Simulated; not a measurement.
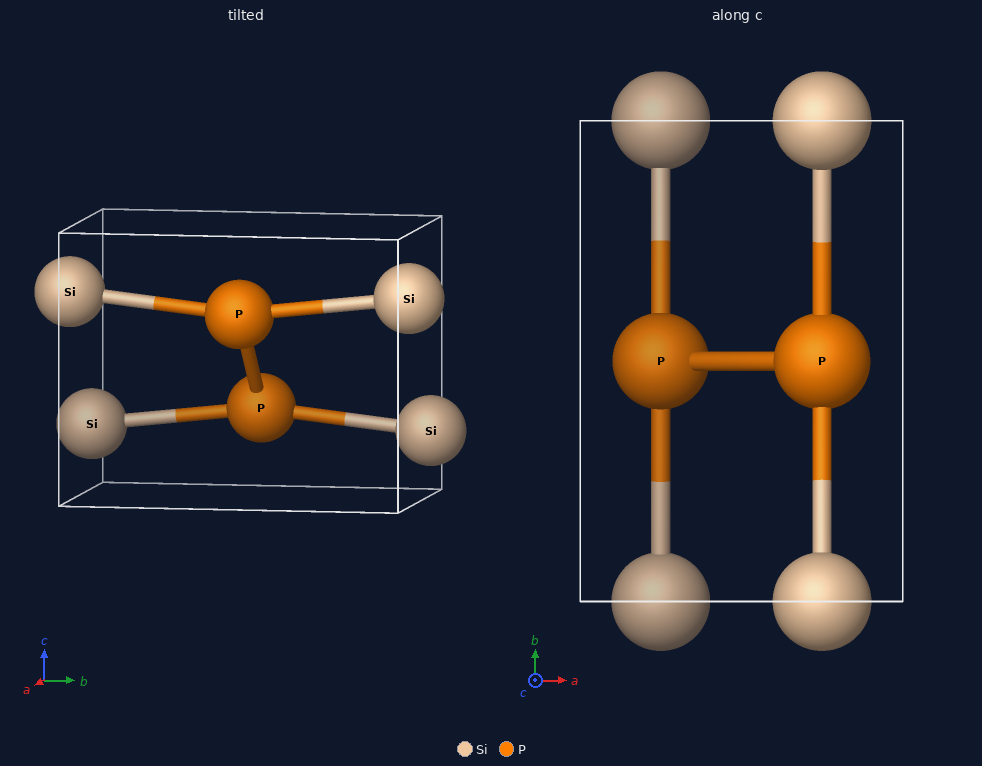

Shown here is a ball-and-stick view of the crystal, taken slightly off an axis and along the c axis. The lines enclose the conventional unit cell; boundary atoms appear with their images. Cell: a = 3.32 Å, b = 4.95 Å, c = 3.94 Å, α = 90.00°, β = 90.00°, γ = 90.00°.

The cell started as a random cell made by a generator, so it need not be a real form of the compound. Earlier steps of the study may have refined or changed the cell and positions. It went into a calculation with the program.

**Characterise what is shown.**

The solid is SiP. The atoms follow space group Pmma (No. 51); the Bravais lattice is primitive orthorhombic. It has 4 atoms to the cell (2 Si, 2 P). The numbers of neighbours within bonding distance are Si 4 and P 4.

Method used: DFT PBE, scalar-relativistic, plane waves, PAW. It ran with 420 eV cutoff, the zone sampled with 14×10×12 points, Gaussian smearing of 0.1 eV, no spin polarisation.

**Is the electronic structure metallic or gapped?**

No gap: in this calculation bands cross the Fermi level.

**Give the Bader charge of each element.**

Si +0.30 e; P -0.30 e.

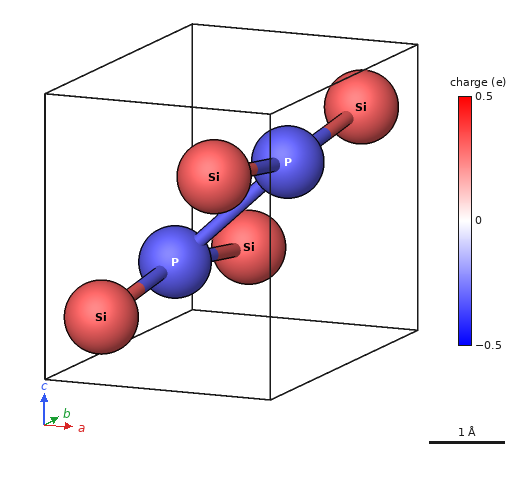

The atoms coloured by those charges. The run's cell of 4 atoms is drawn.

**Does this geometry sit at a stationary point of the energy?**

Yes. All forces vanish to within 0.01 eV/Å. The pressure is 0.0 GPa, close to zero.

The PBE single point behind this (4 atoms in its input) took 83 s of wall time on one thread of Arm Neoverse V2, with a peak memory of 0.64 GiB. The command was `dft run input.yaml --threads 1 --pin off --max-ram 2048MiB --backend cpu --events-out ev --progress --plain --runs-dir out`. The host was shared, and the program was a development build.
